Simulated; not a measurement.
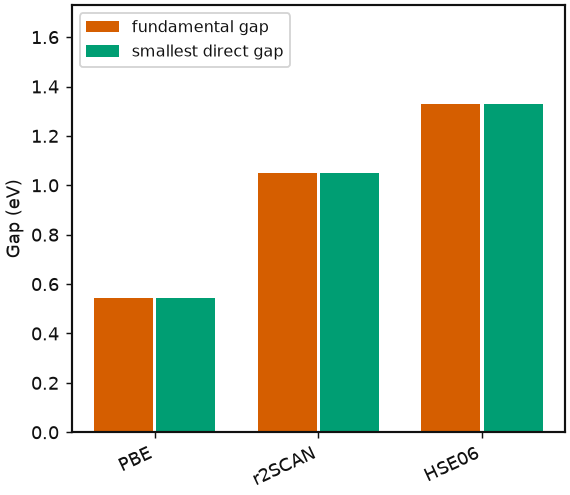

Gaps of AlInAs₂, space group P-4m2 (No. 115), 4 atoms in the cell, biaxial (xy) strain +1.3%, at several levels of theory on one cell (plane waves and PAW; edges over the mesh and the special points).

Q: How does the gap depend on the level, and does its kind change?

A: In rising order: PBE 0.54 eV, r2SCAN 1.05 eV and HSE06 1.33 eV. It is direct at every level.

Time and hardware: 3 timed runs behind this (inputs of 4 atoms) needed 3.1 to 64 s of wall time each, on 4 threads (processor not recorded). The program was a development build.
